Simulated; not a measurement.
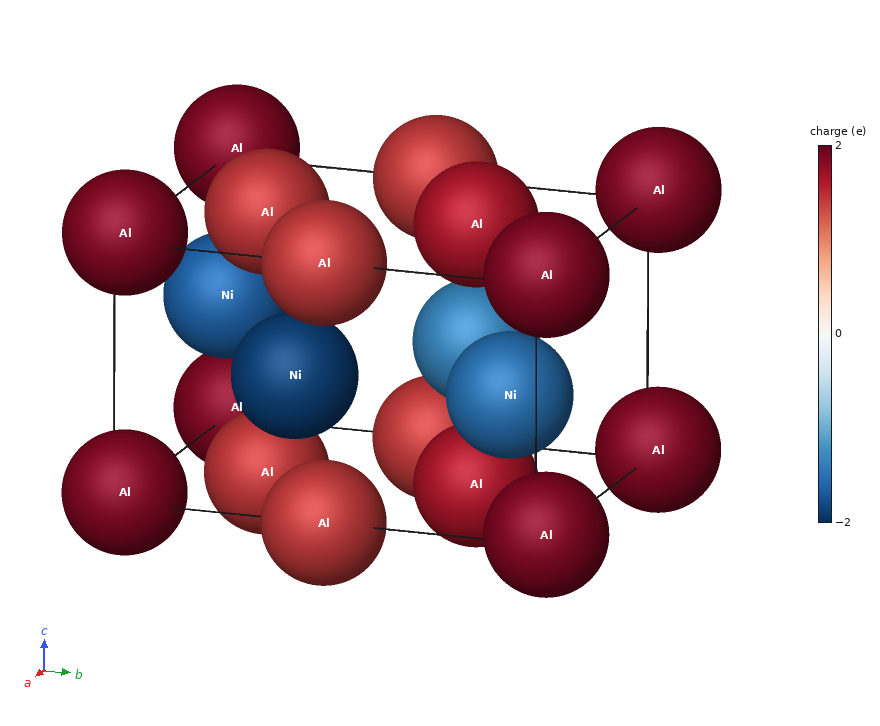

Drawn in the spheres-only manner and seen slightly off an axis. Atoms at the boundary of the simulation cell (the box) are drawn once for each face, edge or corner they touch. The atoms of this AlNi cell are coloured by their Bader charge.

The calculation used an electronic-structure code, DFT, PAW plane waves, r2SCAN, with a plane-wave cutoff of 500 eV, k-point mesh 3×4×6, Methfessel-Paxton smearing of 0.081 eV, collinear spins. The pressure of the cell is -11 GPa.

**Which way does the charge move?**

Most positive: Al; most negative: Ni. Charges: about Al +1.4 to +1.8 e; Ni -1.9 to -1.3 e.

Note that this is a known structure type with the cell strained and the atoms shaken on purpose, and that it hasn't been relaxed. It was the input of a calculation with the program.

At this level of theory the cell isn't at rest (stretched, at -11 GPa and force components up to 1.2 eV/Å), so its distances can differ from those at equilibrium, the more so the softer the solid.

Timing: the run behind this (8 atoms in its input) needed 8.9 min of wall time on one thread (processor not recorded). The program was a development build.
